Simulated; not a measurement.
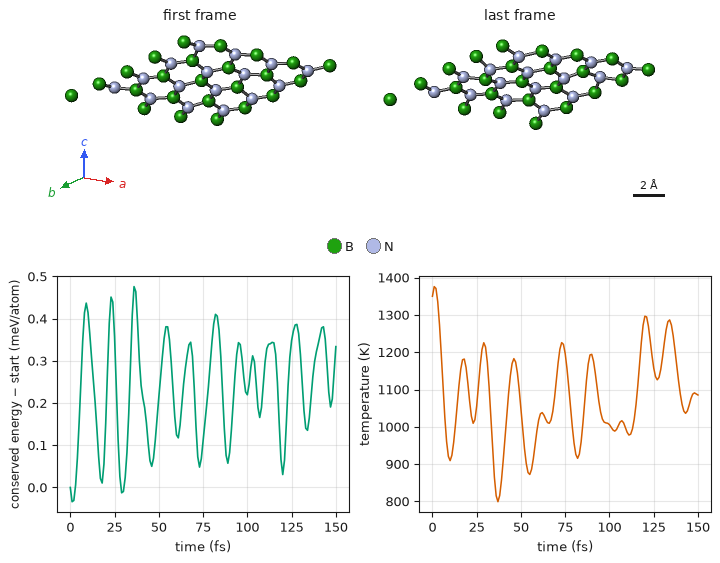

First-principles dynamics of a slab of hBN monolayer (32 atoms in the cell), 150 fs long. It starts from the last geometry of an earlier run, with fresh velocities. The picture is a ball-and-stick view of the simulation cell, with the vacuum cut short, seen from a free direction. Bonds to atoms that aren't drawn are left out.

Level of theory: DFT PBE, scalar-relativistic, plane waves, PAW. Set-up: plane-wave cutoff 420 eV; k-point mesh 1 × 1 × 1; Fermi-Dirac smearing 0.05 eV; Nosé-Hoover thermostat (NVT); set temperature 1350 K; time step 1 fs; thermostat time 200.0 fs.

Is this trajectory numerically sound?

The conserved quantity stays between −0.034 and 0.48 meV per atom of its start. A straight-line fit has a slope that amounts to +0.092 meV per atom over 150 fs (under 0.1 % of the mean kinetic energy), and the ripple about it is 0.8 % of the kinetic energy's fluctuation. With a drift under 2 % and a ripple under 7 %, the integration is accurate. Over the second half the temperature averages 1097 K (spread ±101 K). The potential energy in the second half lies on average 41.1 meV per atom above the first frame.

Cost: 14 min on 1 thread of Arm Neoverse V1 (shared host), peak memory 0.78 GiB.
